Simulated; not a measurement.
# TaSe2: what a guessed cell relaxes into, part 2 of 2

Where does this trial cell of TaSe2 go when cell and atoms are let free?

DFT PBE, scalar-relativistic, plane waves, PAW.

### Step 5. Relaxation on the finer mesh

The end of the coarse run is made exact in the group found at a tolerance of 0.06 Å and reduced to its primitive cell.

File input.yaml:

```yaml
crystal:
  lattice:
    - [3.478145093, 0.0, 0.0]
    - [-1.7390725465, 3.0121620086, 0.0]
    - [0.0, 0.0, 7.5215411125]
  atoms:
    - { symbol: Ta, position: [0.0, 0.0, 0.0], spin: 0.24 }
    - { symbol: Se, position: [0.3333333333, 0.6666666667, 0.2222374803] }
    - { symbol: Se, position: [0.3333333333, 0.6666666667, 0.7777625197] }
basis:
  ecutwfc: 420
kpoints:
  mp_grid: { grid: [18, 18, 6] }
hamiltonian:
  xc: pbe
scf:
  occupations: { method: gaussian, width: 0.1 }
output:
  forces: true
  stress: true
  eigenvalues: true
  populations: true
magnetization:
  spin_polarized: true
relax:
  adjacent_minimum: "off"
  f_tol: 0.01
  max_steps: 80
  cell: { stress_tol: 0.05 }
```

Launch:

```bash
dft run input.yaml --threads 1 --pin off --max-ram 2048MiB --backend cpu --events-out ev --progress --plain --runs-dir out
```

Output:

```text
Warning: RAYON_NUM_THREADS=1 ignored (pool sized by the plan → 1); use --threads N
Engine: dft, aarch64-unknown-linux-gnu
Pseudopotentials: kind: paw
Pseudopotential: Ta, paw, valence charge 13, recommended cutoff 420 eV (normal), Ta.paw
Pseudopotential: Se, paw, valence charge 16, recommended cutoff 420 eV (normal), Se.paw
Functional definition: PBE
  parameter kappa = 0.804
  parameter beta = 0.06672455060314922
  exchange = pbe_x(kappa = kappa, mu = beta*pi^2/3)
  correlation = pbe_c(beta = beta)
Crystal: 3 atoms, lattice volume = 78.801 Å³
Basis set: ecut = 420 eV, 1543 PW (Γ), exchange–correlation on 48×48×108 points (8 copies of the dense FFT grid, shifted against one another)
Bands: 28, of which v1, the nominal top of the filled ones, is band 23 counted from 1 (22 counted from 0)
Symmetry: 12 space group operations
Space group: P-6m2 (ITA 187), of the structure as read, at distance tolerance 4.3e-5 Å
Magnetic group: BNS 187.209 (UNI 1439), of the structure as read, at distance tolerance 4.3e-5 Å
k-points: 148 of 1944 (time reversal used)
Non-local potential: Ta, projectors of the file, l = 0: 3, l = 1: 2, l = 2: 2, l = 3: 1
Non-local potential: Se, projectors of the file, l = 0: 2, l = 1: 2, l = 2: 3, l = 3: 1
PAW form: soft (Blöchl's): semilocal exchange-correlation on the pseudo side does not see the compensation charge
PAW one-centre angular grid: Ta, 590 points (default); XC on 64 Gauss nodes
PAW one-centre angular grid: Se, 590 points (default); XC on 64 Gauss nodes
Initial density: superposition of atomic densities (chi_scale 0.1, normalization cell, long waves kept (reshape's long-wave potential 0.19 eV rms))
Starting moments: Σ|m| = 0.24 μB on 1 of 3 sites
Initial wavefunctions: pseudopotential atomic-orbital guess
Functional: x = pbe(κ = 0.804, μ = 0.2195149727645171), c = pbe(β = 0.06672455060314922)
SCF iter   1: F=—  HF=-20873.998516 eV  |F-HF|=—  |Δ(HF+E_count)|=         —  Δρ=2.36e-2 (↑2.26e-2 ↓2.36e-2)  dr2=6.38e0  dr2_m=1.05e-3  M=0.173 μB ∫|m|=0.182 μB  β_m=0.30  ethr=3.10e-3  ⟨swp⟩=6.0  Hψ=35502  notcnv=0
Mixer restart at iter 1: flushing history
preconditioner: auto → none  [metal: Δε(μ)=0.004 eV  Ē_g=8.630 eV  σ=0.100 eV  W_gap=0.03  n_scr=22 (ndim 8)  ℏωp=17.2 eV  f_vac=0.180  D(μ)=2.89/eV (n_scr^D=24)  sad-step TF]
SCF iter   2: F=—  HF=-20873.750962 eV  |F-HF|=—  |Δ(HF+E_count)|=   2.48e-1  Δρ=1.83e-2 (↑1.75e-2 ↓1.83e-2)  dr2=4.35e0  dr2_m=6.63e-4  M=0.167 μB ∫|m|=0.177 μB  β_m=0.49  ethr=3.10e-3  ⟨swp⟩=2.0  Hψ=11858  notcnv=0  defer=288
SCF iter   3: F=—  HF=-20872.839920 eV  |F-HF|=—  |Δ(HF+E_count)|=   9.11e-1  Δρ=5.89e-3 (↑5.89e-3 ↓5.61e-3)  dr2=2.12e-1  dr2_m=7.32e-5  M=0.157 μB ∫|m|=0.166 μB  β_m=0.53  ethr=3.10e-3  ⟨swp⟩=3.5  Hψ=13085  notcnv=0  defer=296
SCF iter   4: F=—  HF=-20872.857422 eV  |F-HF|=—  |Δ(HF+E_count)|=         —  Δρ=2.12e-3 (↑2.12e-3 ↓1.99e-3)  dr2=8.05e-3  dr2_m=2.13e-4  M=0.130 μB ∫|m|=0.137 μB  β_m=0.53  ethr=4.71e-4  ⟨swp⟩=2.0  Hψ=12593  notcnv=0  defer=302
Mixer restart at iter 4: flushing history
SCF iter   5: F=—  HF=-20872.866140 eV  |F-HF|=—  |Δ(HF+E_count)|=   8.72e-3  Δρ=1.32e-3 (↑1.32e-3 ↓9.93e-4)  dr2=4.50e-3  dr2_m=1.04e-4  M=0.122 μB ∫|m|=0.128 μB  β_m=0.72  ethr=1.79e-5  ⟨swp⟩=2.1  Hψ=9965  notcnv=0  defer=302
SCF iter   6: F=—  HF=-20872.872860 eV  |F-HF|=—  |Δ(HF+E_count)|=   6.72e-3  Δρ=8.50e-4 (↑5.31e-4 ↓8.50e-4)  dr2=6.75e-3  dr2_m=5.65e-5  M=0.110 μB ∫|m|=0.116 μB  β_m=0.57  ethr=1.00e-5  ⟨swp⟩=2.0  Hψ=11379  notcnv=0  defer=302
SCF iter   7: F=—  HF=-20872.871779 eV  |F-HF|=—  |Δ(HF+E_count)|=   1.08e-3  Δρ=2.55e-4 (↑2.55e-4 ↓2.08e-4)  dr2=7.05e-5  dr2_m=3.34e-5  M=0.104 μB ∫|m|=0.108 μB  β_m=0.57  ethr=1.00e-5  ⟨swp⟩=2.0  Hψ=9996  notcnv=0  defer=302
SCF iter   8: F=—  HF=-20872.871831 eV  |F-HF|=—  |Δ(HF+E_count)|=   5.12e-5  Δρ=2.07e-4 (↑2.07e-4 ↓1.85e-4)  dr2=3.63e-6  dr2_m=2.70e-5  M=0.097 μB ∫|m|=0.101 μB  β_m=0.78  ethr=1.57e-7  ⟨swp⟩=2.3  Hψ=12260  notcnv=0  defer=302
SCF iter   9: F=—  HF=-20872.871902 eV  |F-HF|=—  |Δ(HF+E_count)|=   7.14e-5  Δρ=1.57e-4 (↑1.34e-4 ↓1.57e-4)  dr2=3.28e-6  dr2_m=1.51e-5  M=0.078 μB ∫|m|=0.081 μB  β_m=0.88  ethr=8.06e-9  ⟨swp⟩=3.0  Hψ=16895  notcnv=0  defer=302
SCF iter  10: F=—  HF=-20872.871993 eV  |F-HF|=—  |Δ(HF+E_count)|=   9.04e-5  Δρ=8.46e-5 (↑7.17e-5 ↓8.46e-5)  dr2=8.68e-6  dr2_m=3.66e-6  M=0.041 μB ∫|m|=0.043 μB  β_m=0.88  ethr=7.29e-9  ⟨swp⟩=3.2  Hψ=18451  notcnv=0  defer=302
SCF iter  11: F=—  HF=-20872.872023 eV  |F-HF|=—  |Δ(HF+E_count)|=   3.09e-5  Δρ=2.20e-5 (↑1.91e-5 ↓2.20e-5)  dr2=7.29e-7  dr2_m=2.23e-7  M=0.011 μB ∫|m|=0.011 μB  β_m=0.90  ethr=7.29e-9  ⟨swp⟩=3.0  Hψ=17148  notcnv=0  defer=302
SCF iter  12: F=—  HF=-20872.872026 eV  |F-HF|=—  |Δ(HF+E_count)|=   2.42e-6  Δρ=5.83e-6 (↑5.29e-6 ↓5.83e-6)  dr2=7.20e-8  dr2_m=1.33e-8  M=0.002 μB ∫|m|=0.002 μB  β_m=0.81  ethr=1.62e-9  ⟨swp⟩=3.0  Hψ=16719  notcnv=0  defer=302
SCF iter  13: F=—  HF=-20872.872026 eV  |F-HF|=—  |Δ(HF+E_count)|=   7.84e-8  Δρ=2.21e-6 (↑2.21e-6 ↓2.18e-6)  dr2=2.65e-9  dr2_m=3.31e-9  M=0.001 μB ∫|m|=0.001 μB  β_m=0.91  ethr=1.60e-10  ⟨swp⟩=2.2  Hψ=15053  notcnv=0  defer=302
SCF iter  14: F=—  HF=-20872.872026 eV  |F-HF|=—  |Δ(HF+E_count)|=   2.68e-8  Δρ=4.42e-7 (↑3.80e-7 ↓4.42e-7)  dr2=2.04e-10  dr2_m=1.02e-10  M=0.000 μB ∫|m|=0.000 μB  β_m=0.91  ethr=5.88e-12  ⟨swp⟩=3.0  Hψ=17436  notcnv=0  defer=302
SCF iter  15: F=-20872.872026 eV  HF=-20872.872026 eV  |F-HF|=7.28e-12  |Δ(HF+E_count)|=  7.57e-10  Δρ=5.58e-8 (↑4.62e-8 ↓5.58e-8)  dr2=4.65e-12  dr2_m=1.25e-12  M=0.000 μB ∫|m|=0.000 μB  ethr=1.00e-12  ⟨swp⟩=7.7  Hψ=32789  notcnv=0
the search or the solves at the SCF's close seem to have found levels that the self-consistency loop had missed (the run counts 1). By its estimate they hold under 1e-12 electrons; where the run keeps them, the occupations were computed again with them
WARN: the starting moments were not kept: the SCF closed with an absolute magnetisation of 2.0e-5 μB, where they sum to 0.24 μB in size (1 site). That is at most 0.1 of that sum. Measured as dr2_m measures the in/out step, that magnetisation stands 5.2e-11 eV from none, at or under the dr2_threshold of 1.0e-7 eV: it is no larger than a step whose dr2_m would equal this threshold. The system may hold no moment; this SCF shows only that its start led to no more than that. To try another start: raise the starting moments (crystal.atoms[].spin, magnetization.per_species, magnetization.initial_magnetization, or on a non-collinear deck that types none of these the spinor_matrix: blocks that start its atoms; where the total moment is fixed, keep their sum and leave initial_magnetization as it is; typed ones take the place of any that the run laid by itself, positive ones on a crystal's lanthanoids without a Hubbard term where scf.initial_density.shell_occupations: [] is typed) or, if the notice of its spin-set hold's release reads "site moments contracting" or "site moments show no strong build", lengthen the hold (scf.mixing.spin_hold: { on: { confirm: 4 } }). Each may lead to a state that holds a moment. A second SCF, from the converged charge density, with the starting moments and any scf.initial_density.shell_occupations laid on it anew, would have followed, and was not run: the deck does not ask for one (magnetization.retry_lost_moments is false, the default). To let it run, set magnetization.retry_lost_moments: true and run the deck again, where that key's refused combinations let it; where memory then withholds it, that run's warning says so.
SCF 1 converged in 15 iterations: F = -20872.872026 eV  dr2 = 4.65e-12
relax step   1: F+E_penalty+E_count = -20872.87202591 eV  Δ(F+E_penalty+E_count) = +0.000e0 eV  max|allowed force component| = 2.716e-2 eV/Å  Δτ_max = 0.0000 Å  P = -0.060 GPa  Ω = 78.801 Å³  (15 SCF iters, dr2 threshold 1.00e-7 eV, accepted)
[... from here on, the SCF cycles and remarks between the steps are left out ...]
relax step   2: F+E_penalty+E_count = -20872.86973839 eV  Δ(F+E_penalty+E_count) = +2.288e-3 eV  max|allowed force component| = 1.316e-1 eV/Å  Δτ_max = 0.0106 Å  P = +0.091 GPa  Ω = 78.111 Å³  energy of the carried Pulay correction = +9.306e-5 eV  (10 SCF iters, dr2 threshold 2.79e-7 eV, rejected (line search))
relax step   3: F+E_penalty+E_count = -20872.87258568 eV  Δ(F+E_penalty+E_count) = -5.598e-4 eV  max|allowed force component| = 7.382e-4 eV/Å  Δτ_max = 0.0014 Å  P = +0.048 GPa  Ω = 78.756 Å³  energy of the carried Pulay correction = +6.044e-6 eV  (13 SCF iters, accepted)
relax step   4: F+E_penalty+E_count = -20872.87276917 eV  Δ(F+E_penalty+E_count) = -1.835e-4 eV  max|allowed force component| = 1.696e-5 eV/Å  Δτ_max = 0.0063 Å  P = +0.041 GPa  Ω = 79.053 Å³  energy of the carried Pulay correction = -3.374e-5 eV  (10 SCF iters, dr2 threshold 4.62e-8 eV, accepted)
relax step   5: F+E_penalty+E_count = -20872.87302075 eV  Δ(F+E_penalty+E_count) = -2.516e-4 eV  max|allowed force component| = 1.941e-3 eV/Å  Δτ_max = 0.0146 Å  P = +0.016 GPa  Ω = 79.764 Å³  energy of the carried Pulay correction = -1.286e-4 eV  (11 SCF iters, dr2 threshold 2.74e-8 eV, accepted)
relax step   6: F+E_penalty+E_count = -20872.87306696 eV  Δ(F+E_penalty+E_count) = -4.621e-5 eV  max|allowed force component| = 4.877e-3 eV/Å  Δτ_max = 0.0154 Å  P = +0.024 GPa  Ω = 80.500 Å³  energy of the carried Pulay correction = -2.257e-4 eV  (13 SCF iters, accepted)
relax step   7: F+E_penalty+E_count = -20872.87304810 eV  Δ(F+E_penalty+E_count) = +1.886e-5 eV  max|allowed force component| = 1.931e-3 eV/Å  Δτ_max = 0.0039 Å  P = -0.011 GPa  Ω = 80.719 Å³  energy of the carried Pulay correction = -2.545e-4 eV  (14 SCF iters, accepted)
relax step   8: F+E_penalty+E_count = -20872.87336389 eV  Δ(F+E_penalty+E_count) = -3.158e-4 eV  max|allowed force component| = 2.050e-3 eV/Å  Δτ_max = 0.0000 Å  P = -0.008 GPa  Ω = 80.719 Å³  stress off target by 9.68e-3 GPa  SCF on the basis re-selected at this cell (its energy is not comparable with the rows above)  (12 SCF iters)
basis re-selected at this cell: Δ(F+E_penalty+E_count) = -3.158e-4 eV, ΔP = +0.003 GPa vs the last step (what re-selecting the basis moved, of the pressure what is left beyond the Pulay correction that the steps carried, after the strain that the cell walked since its last selection, with what the two solves' SCF thresholds leave and, on support functions, any second-order correction that the steps lacked; it is no measure of the basis error at this ecutwfc). This SCF's stress stands 9.68e-3 GPa from its target on what of the cell is left free (relax.cell.stress_tol is 5.00e-2 GPa) and its largest allowed force component is 2.05e-3 eV/Å (relax.f_tol is 1.00e-2 eV/Å): within both
SCF converged after 12 iterations
Magnetization: -0.0000 μB (22.5000 up, 22.5000 down)
Absolute magnetization: 0.0000 μB (∫|ρ↑−ρ↓|, with the PAW one-centre terms)
Spin contamination: 0.0000 ħ² per cell (⟨S²⟩ above its minimum at these occupations)
Per-site moments (μB) at R_I (Å): [(-2.0524580999292848e-7, 1.0777492886355413), (-1.1273269941745555e-8, 1.0777492886355413), (-1.1273269789016353e-8, 1.0777492886355413)]
Free energy (F): -20872.873364 eV
Harris-Foulkes:  -20872.873364 eV  (|F-HF|=2.26e-10)
Internal energy: -20872.859522 eV  (E = F + TS)
E sigma→0 (E₀):  -20872.866443 eV
Entropy (-TS):   -0.013841 eV (-4.614 meV/atom)
Fermi energy:    8.123556 eV
--- Per-component energies (eV) ---
  E_band       = -1006.573317
  E_kinetic    = 602.537934
  E_local      = -7497.831608  (includes V_loc(G=0)·N_el)
  E_nonlocal   = -1177.519672
  E_hartree    = 3570.828496
  E_xc         = -427.063107
  E_vxc        = -400.614674  (∫ρ·V_xc dr)
  E_paw        = -12218.946905  (= ΣΔE_a)
  E_vpaw       = 325.198675  (= ΣTr[D̂ρ^β])
  E_aug_tail   = -0.001007  (compensation charges beyond the density's cutoff)
  E_ewald      = -3724.863654
  E_smearing   = -0.013841  (= −TS)
  E_closure    = 0.000000  (closes the sum)
  Σ components = -20872.873364   (vs F -20872.873364, Δ=0.00e0)
--- Forces (eV/Å), atoms counted from 1 ---
  atom   1  Ta    -0.00000000    -0.00000000     0.00000000
  atom   2  Se    -0.00000000    -0.00000000    -0.00205022
  atom   3  Se     0.00000000    -0.00000000     0.00205022
  max |Σ_I F_I| component: 2.89e-17 eV/Å
--- Stress (GPa, compression-positive) ---
       -0.009677       0.000000       0.000000
        0.000000      -0.009677       0.000000
        0.000000       0.000000      -0.003598
  P = ⅓ Tr σ = -0.0077 GPa (-0.077 kbar)
--- Band table (eV; the first three rows and the last of 296) ---
  k-point 0 ↑: bands = ["-60.0089", "-39.0225", "-39.0225", "-39.0222", "-39.0222", "-38.9988", "-38.9988", "-38.9980", "-38.9980", "-38.9886", "-38.9866", "-26.4906", "-26.4317", "-26.4317", "-5.8687", "-4.6643", "2.6129", "6.1836", "6.1836", "6.9403", "7.2359", "7.2359", "8.6181", "11.2922", "11.2922", "11.3722", "11.3722", "12.0754"]
[... 3 lines left out ...]
--- Relaxed structure (7 steps of the walk, 6 accepted, 1 SCFs on fresh bases) ---
  F+E_penalty+E_count = -20872.87336389 eV   max|allowed force component| = 2.050e-3 eV/Å   (the final SCF, on the basis selected at the relaxed cell)
  cell:  # Å, volume = 80.7193 Å³
    - [3.4717323772285593, 0.0, 0.0]
    - [-1.7358661886142797, 3.0066084338208716, 0.0]
    - [0.0, 0.0, 7.733112663771674]
  atoms:
    - { symbol: Ta, position: [-3.0814879110195774e-33, -2.878355989888598e-17, 0.0] }
    - { symbol: Se, position: [0.33333333333333337, 0.6666666666666667, 0.2167194001796074] }
    - { symbol: Se, position: [0.33333333333333337, 0.6666666666666667, 0.7832805998203926] }
--- Löwdin populations: 3 sites ---
  site symbol       q [e]    m [muB]
     0     Ta     12.4576    -0.0000
     1     Se     16.1752    -0.0000
     2     Se     16.1752    -0.0000
  spilling = 0.004268 (of n_electrons = 45.000000)
```

Wall time 14 min (1 thread of Arm Neoverse V1, shared host); peak memory 0.73 GiB.

The steps of the relaxation:

```
step  E - E(step 1) (eV/cell)  largest force component (eV/Å)  pressure (GPa)  volume (Å³)
   1                   0.0000                          0.0272           -0.06        78.80
   2                   0.0023                          0.1316            0.09        78.11
   3                  -0.0006                          0.0007            0.05        78.76
   4                  -0.0007                          0.0000            0.04        79.05
   5                  -0.0010                          0.0019            0.02        79.76
   6                  -0.0010                          0.0049            0.02        80.50
   7                  -0.0010                          0.0019           -0.01        80.72
   8                  -0.0013                          0.0021           -0.01        80.72
```

Step 1 is the start. Step 8 repeats the geometry before it on a plane-wave basis chosen anew for that cell, so its energy need not be comparable with the rows above. Step 2 was tried and not accepted.

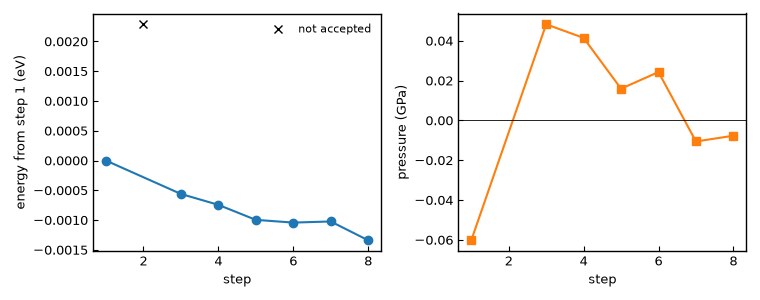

Energy and pressure along the relaxation.

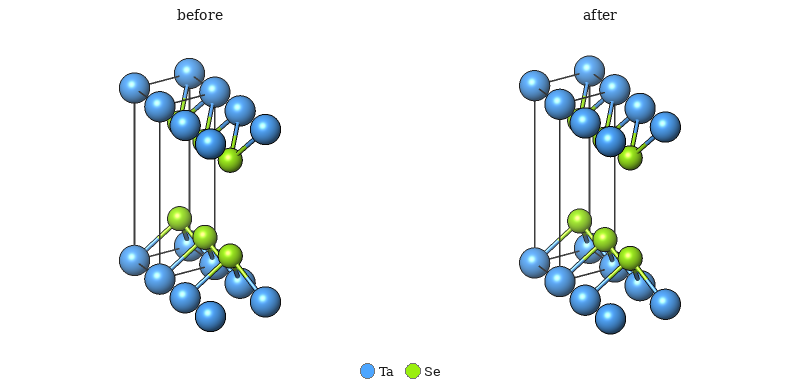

Before and after, at one scale.

|  | before | after | change |
| --- | --- | --- | --- |
| a (Å) | 3.478 | 3.472 | -0.2 % |
| b (Å) | 3.478 | 3.472 | -0.2 % |
| c (Å) | 7.522 | 7.733 | +2.8 % |
| volume (Å³/atom) | 26.27 | 26.91 | +2.4 % |
| shortest distance (Å) | 2.613 | 2.613 | 0.0 % |
| space group (0.01 Å) | P-6m2 | P-6m2 | same |

Forces and stress were held to the start's 12 operations: a distortion of lower symmetry was not tested.

Site by site:

```csv
atom,Löwdin electrons
Ta1,12.46
Se2,16.18
Se3,16.18
```

The Löwdin counts miss 0.19 of the 45 electrons, which the atomic orbitals do not span, so they are no charges.

### Step 6. What came out

The summary covers parts 1 to 2. Changes of volume or cell count from the first structure of part 1.

| quantity | value |
| --- | --- |
| symmetry at the end (tolerance 0.05 Å) | space group P-6m2 (No. 187) |
| conventional cell | a = 3.472 Å, b = 3.472 Å, c = 7.733 Å, α = 90.00°, β = 90.00°, γ = 120.00° |
| volume | 26.91 Å³/atom |
| energy over the elements | -0.82 eV/atom |
| gap on the mesh | none (metal) |

The space group P-6m2 (No. 187) is kept, and the volume per atom grows by 4.5 % from the first guess. It lies below the elements, which doesn't yet make it stable: competing phases were not computed in this session. No finished test with a distortion of lower symmetry is shown, so the end may be a saddle point. Spin-orbit coupling is left out for Ta. An odd count of electrons in a cell without spin polarisation forces a partly filled band, so those cells are metals by count; spin or a larger cell could change that. Layers here are held mostly by dispersion, which this level lacks, so their spacing and the stiffness across them are unreliable there. Other magnetic orders were not searched.
